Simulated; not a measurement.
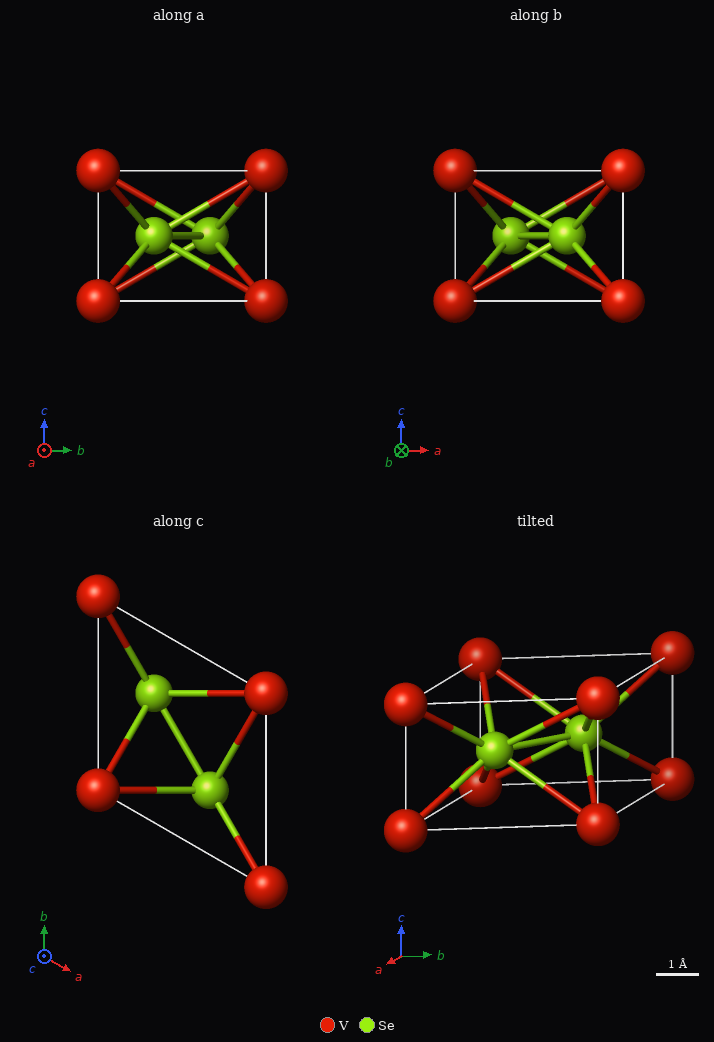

The figure gives a ball-and-stick picture of the atoms, viewed along the a axis, along the b axis, along the c axis and slightly off an axis. The conventional unit cell is outlined; an atom on or near a face, edge or corner is repeated at each equivalent position.

Lattice parameters: a = 4.6598 Å, b = 4.6598 Å, c = 3.1338 Å, α = 90.000°, β = 90.000°, γ = 120.000°.

### Write the structure as a CIF with its space group and independent sites.

```cif
data_structure
_symmetry_space_group_name_H-M 'P 6/m m m'
_symmetry_Int_Tables_number 191
_cell_length_a 4.6598
_cell_length_b 4.6598
_cell_length_c 3.1338
_cell_angle_alpha 90.000
_cell_angle_beta 90.000
_cell_angle_gamma 120.000
_cell_volume 58.93
loop_
_atom_site_label
_atom_site_type_symbol
_atom_site_symmetry_multiplicity
_atom_site_Wyckoff_symbol
_atom_site_fract_x
_atom_site_fract_y
_atom_site_fract_z
_atom_site_occupancy
V1 V 1 a 0.0000 0.0000 0.0000 1
Se1 Se 2 d 0.3333 0.6667 0.5000 1
```

Origin of the cell: a textbook structure type filled with these elements (whether it is the usual form wasn't checked). Relaxation method: DFT PBE, scalar-relativistic, plane waves, PAW.

The PBE cell relaxation behind this (3 atoms in its input) needed 1.7 min of wall time on one thread of AMD EPYC 7B13 (Zen 3), with a peak memory of 0.7 GiB. The command was `dft run input.yaml --threads 1 --pin off --max-ram 2560MiB --backend cpu --events-out ev --progress --plain --runs-dir out`. The host was shared, so the time is rough. The program was a development build.
